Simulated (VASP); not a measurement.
## Geometry relaxation of AlAs (part 1 of 2)

- system: AlAs (F-43m, 2 atoms in the cell)
- method: Kohn-Sham DFT of a periodic cell, PBE with D3(BJ), VASP PAW PBE potentials, recommended, no spin polarisation (VASP 6.6.1)

The structure was built on a prototype by a generator; it need not be a known phase. It belongs to a series of runs on one base structure; here: ladder = pbe-d3bj.

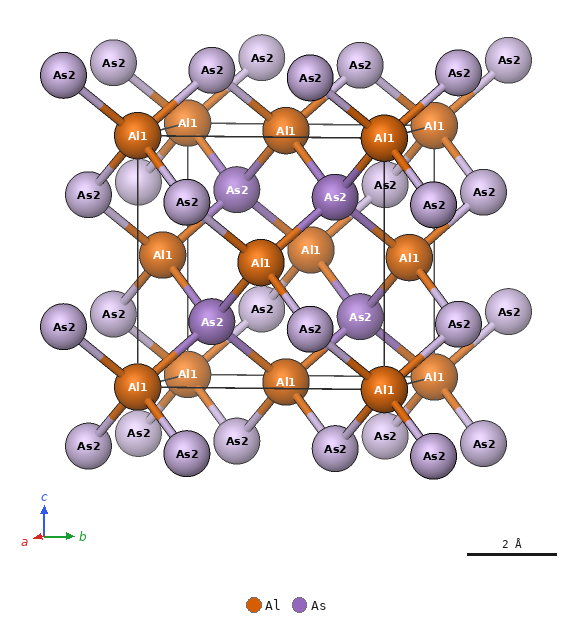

The starting structure (ball-and-stick view of the cell 4 times as large as that of the calculation, set on its symmetry axes, seen at an oblique angle; neighbours outside the cell are drawn fainter; atoms are numbered from 1 in the order of the input).

**INCAR**
```
ALGO     = Normal         # electronic algorithm
EDIFF    = 1E-7           # SCF threshold, eV
EDIFFG   = -0.005         # ionic threshold
ENCUT    = 600            # plane-wave cutoff, eV
GGA      = PE             # functional
IBRION   = 2              # ionic algorithm
ISIF     = 3              # what is computed and relaxed
ISMEAR   = 0              # smearing method
IVDW     = 12             # dispersion correction
LASPH    = T              # aspherical terms in the spheres
LCHARG   = F              # write CHGCAR
LREAL    = F              # projectors in reciprocal space
LWAVE    = F              # write WAVECAR
NELM     = 120            # most SCF steps
NSW      = 40             # ionic steps
PREC     = Accurate       # precision mode
SIGMA    = 0.02           # smearing width, eV
```

**KPOINTS**
```
k-points
0
Gamma
  10 10 10
```

**POSCAR**
```
AlAs
1.0
    0.0000000000      2.8400000000      2.8400000000
    2.8400000000      0.0000000000      2.8400000000
    2.8400000000      2.8400000000      0.0000000000
Al As
1 1
Direct
    0.0000000000      0.0000000000      0.0000000000
    0.2500000000      0.2500000000      0.2500000000
```

Launched with:
```bash
cat potpaw_PBE.64/Al/POTCAR potpaw_PBE.64/As/POTCAR > POTCAR
mpirun -np 1 vasp_std > vasp.out
```

**OSZICAR**
```
N       E                     dE             d eps       ncg     rms          rms(c)
DAV:   1     0.170272905593E+02    0.17027E+02   -0.33743E+03   752   0.846E+02
DAV:   2    -0.891259486019E+01   -0.25940E+02   -0.25271E+02  1056   0.957E+01
DAV:   3    -0.959826413524E+01   -0.68567E+00   -0.68567E+00   920   0.203E+01
DAV:   4    -0.960171347668E+01   -0.34493E-02   -0.34493E-02  1216   0.167E+00
DAV:   5    -0.960171903590E+01   -0.55592E-05   -0.55592E-05   944   0.566E-02    0.319E+00
DAV:   6    -0.941369212160E+01    0.18803E+00   -0.39803E-01   832   0.287E+00    0.186E+00
DAV:   7    -0.938095992902E+01    0.32732E-01   -0.17880E-01   976   0.208E+00    0.681E-01
DAV:   8    -0.938144326501E+01   -0.48334E-03   -0.10434E-02   808   0.637E-01    0.109E-01
DAV:   9    -0.938159358457E+01   -0.15032E-03   -0.30844E-04  1120   0.139E-01    0.662E-02
DAV:  10    -0.938172938133E+01   -0.13580E-03   -0.19588E-04   848   0.987E-02    0.980E-03
DAV:  11    -0.938173138916E+01   -0.20078E-05   -0.26247E-05   976   0.256E-02    0.452E-03
DAV:  12    -0.938173161389E+01   -0.22473E-06   -0.19609E-06   896   0.101E-02    0.125E-03
DAV:  13    -0.938173170154E+01   -0.87649E-07   -0.46628E-07  1008   0.362E-03
   1 F= -.10009111E+02 E0= -.10009111E+02  d E =-.100091E+02
       N       E                     dE             d eps       ncg     rms          rms(c)
DAV:   1    -0.937706250422E+01    0.46691E-02   -0.21951E-02   848   0.846E-01    0.141E-01
DAV:   2    -0.937639582500E+01    0.66668E-03   -0.13769E-03   920   0.207E-01    0.665E-02
DAV:   3    -0.937623702181E+01    0.15880E-03   -0.61442E-04   880   0.123E-01    0.256E-02
DAV:   4    -0.937622826973E+01    0.87521E-05   -0.22411E-05   808   0.300E-02    0.137E-02
DAV:   5    -0.937622745330E+01    0.81643E-06   -0.27961E-06  1024   0.104E-02    0.736E-03
DAV:   6    -0.937622756180E+01   -0.10850E-06   -0.12195E-07   776   0.269E-03    0.102E-03
DAV:   7    -0.937622753578E+01    0.26022E-07   -0.29618E-08   384   0.876E-04
   2 F= -.10009362E+02 E0= -.10009362E+02  d E =-.251430E-03
       N       E                     dE             d eps       ncg     rms          rms(c)
DAV:   1    -0.937827757433E+01   -0.20500E-02   -0.23198E-03   848   0.274E-01    0.457E-02
DAV:   2    -0.937820555918E+01    0.72015E-04   -0.14641E-04   920   0.677E-02    0.215E-02
DAV:   3    -0.937818676870E+01    0.18790E-04   -0.64896E-05   872   0.401E-02    0.818E-03
DAV:   4    -0.937818527188E+01    0.14968E-05   -0.23901E-06   816   0.980E-03    0.440E-03
DAV:   5    -0.937818487106E+01    0.40082E-06   -0.29230E-07   856   0.337E-03    0.234E-03
DAV:   6    -0.937818486086E+01    0.10195E-07   -0.12380E-08   376   0.884E-04
   3 F= -.10009440E+02 E0= -.10009440E+02  d E =-.328904E-03
```

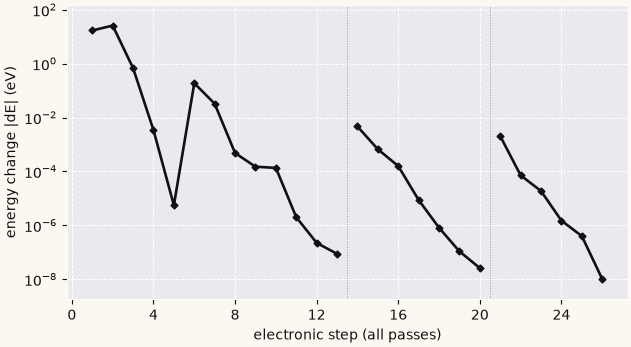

Convergence of the self-consistent field: energy change |dE| against the electronic step. Each stretch between dotted lines is the SCF of one geometry step of a relaxation. The 3 ionic steps take 6 to 13 electronic steps each. The density is held fixed in the first few steps, and dE rises again when its update begins.

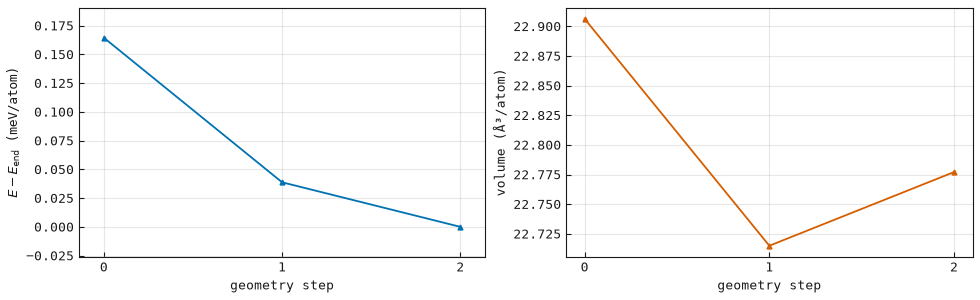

Progress of the relaxation, step by step (steps are counted from 0). The atoms keep their places relative to the cell (all moves are under 0.005 Å). Cell: a = b = c 5.680 → 5.669 Å (−0.2 %). Volume −0.6 %. Among the contacts that change: Al1–As2 2.460 → 2.455 Å. The space group stays F-43m (No. 216). After 2 geometry steps the energy has fallen by 0.2 meV per atom. All forces vanish by symmetry, so only the cell relaxes. (Atoms are counted from 1 in the order of the input.)

**Parts of OUTCAR**
```
EDIFF = 1E-7
   EDIFFG = -0.005
   ENCUT = 600
   GGA = PE
   IBRION = 2
   ISIF = 3
   ISMEAR = 0
   IVDW = 12
   LASPH = T
   LREAL = F
   NELM = 120
   NSW = 40
   PREC = Accurate
 IVDW          = 12
 VDW_S6        =  1.00000000  s6, scaling of the dipole-dipole dispersion
 VDW_S8        =  0.78750002  s8, scaling of the dipole-quadrupole dispersion
 VDW_A1        =  0.42890000  a1, scaling of the critical radii
 VDW_A2        =  4.44070005  a2, offset of the critical radii
 VDW_RADIUS    = 50.20216178  two-body interaction cutoff (in Angstroms)
 VDW_CNRADIUS  = 21.16708996  CN, coordination number cutoff (in Angstroms)

 ion  position               nearest neighbor table
   1  0.000  0.000  0.000-   2 2.46   2 2.46   2 2.46   2 2.46
   2  0.250  0.250  0.250-   1 2.46   1 2.46   1 2.46   1 2.46

  LATTYP: Found a face centered cubic cell.
 ALAT       =     5.6800000000

  Lattice vectors:

 A1 = (   0.0000000000,   2.8400000000,   2.8400000000)
 A2 = (   2.8400000000,   0.0000000000,   2.8400000000)
 A3 = (   2.8400000000,   2.8400000000,   0.0000000000)

Analysis of symmetry for initial positions (statically):
=====================================================================
 Subroutine PRICEL returns:
 Original cell was already a primitive cell.

 Routine SETGRP: Setting up the symmetry group for a
 face centered cubic supercell.

 Subroutine GETGRP returns: Found 24 space group operations
 (whereof 24 operations were pure point group operations)
 out of a pool of 48 trial point group operations.

The static configuration has the point symmetry T_d .

Analysis of symmetry for dynamics (positions and initial velocities):
=====================================================================
 Subroutine PRICEL returns:
 Original cell was already a primitive cell.

 Routine SETGRP: Setting up the symmetry group for a
 face centered cubic supercell.

 Subroutine GETGRP returns: Found 24 space group operations
 (whereof 24 operations were pure point group operations)
 out of a pool of 48 trial point group operations.

The dynamic configuration has the point symmetry T_d .

 Subroutine INISYM returns: Found 24 space group operations
 (whereof 24 operations are pure point group operations),
 and found     1 'primitive' translations

----------------------------------------------------------------------------------------

                                     Primitive cell

  volume of cell :      45.8126

  direct lattice vectors                    reciprocal lattice vectors
     0.000000000  2.840000000  2.840000000    -0.176056338  0.176056338  0.176056338
     2.840000000  0.000000000  2.840000000     0.176056338 -0.176056338  0.176056338
     2.840000000  2.840000000  0.000000000     0.176056338  0.176056338 -0.176056338

  length of vectors
     4.016366517  4.016366517  4.016366517     0.304938522  0.304938522  0.304938522

  position of ions in fractional coordinates (direct lattice)
     0.000000000  0.000000000  0.000000000
     0.250000000  0.250000000  0.250000000

  ion indices of the primitive-cell ions
   primitive index   ion index
                 1           1
                 2           2

----------------------------------------------------------------------------------------

 KPOINTS: k-points

Automatic generation of k-mesh.
 Grid dimensions read from file:
 generate k-points for:   10   10   10

 Generating k-lattice:

  Cartesian coordinates                     Fractional coordinates (reciprocal lattice)
    -0.017605634  0.017605634  0.017605634     0.100000000  0.000000000  0.000000000
     0.017605634 -0.017605634  0.017605634     0.000000000  0.100000000  0.000000000
     0.017605634  0.017605634 -0.017605634     0.000000000  0.000000000  0.100000000

  Length of vectors
     0.030493852  0.030493852  0.030493852

  Shift w.r.t. Gamma in fractional coordinates (k-lattice)
     0.000000000  0.000000000  0.000000000

 Subroutine IBZKPT returns following result:
 ===========================================

 Found     47 irreducible k-points:

 Following reciprocal coordinates:
            Coordinates               Weight
  0.000000  0.000000  0.000000      1.000000
  0.100000  0.000000  0.000000      8.000000
  0.200000  0.000000  0.000000      8.000000
  0.300000  0.000000  0.000000      8.000000
  0.400000  0.000000  0.000000      8.000000
  0.500000  0.000000  0.000000      4.000000
  0.100000  0.100000  0.000000      6.000000
  0.200000  0.100000  0.000000     24.000000
  0.300000  0.100000  0.000000     24.000000
  0.400000  0.100000  0.000000     24.000000
  0.500000  0.100000  0.000000     24.000000
 -0.400000  0.100000  0.000000     24.000000
 -0.300000  0.100000  0.000000     24.000000
 -0.200000  0.100000  0.000000     24.000000
 -0.100000  0.100000  0.000000     12.000000
  0.200000  0.200000  0.000000      6.000000
  0.300000  0.200000  0.000000     24.000000
  0.400000  0.200000  0.000000     24.000000
  0.500000  0.200000  0.000000     24.000000
 -0.400000  0.200000  0.000000     24.000000
 -0.300000  0.200000  0.000000     24.000000
 -0.200000  0.200000  0.000000     12.000000
  0.300000  0.300000  0.000000      6.000000
  0.400000  0.300000  0.000000     24.000000
 [... further k-points ...]
```

Time and hardware: the PBE+D3(BJ) cell relaxation behind this (2 atoms in its input) needed 22 s of wall time on one MPI rank of AMD EPYC 9R14 (Zen 4). The host was shared, so the time is rough.
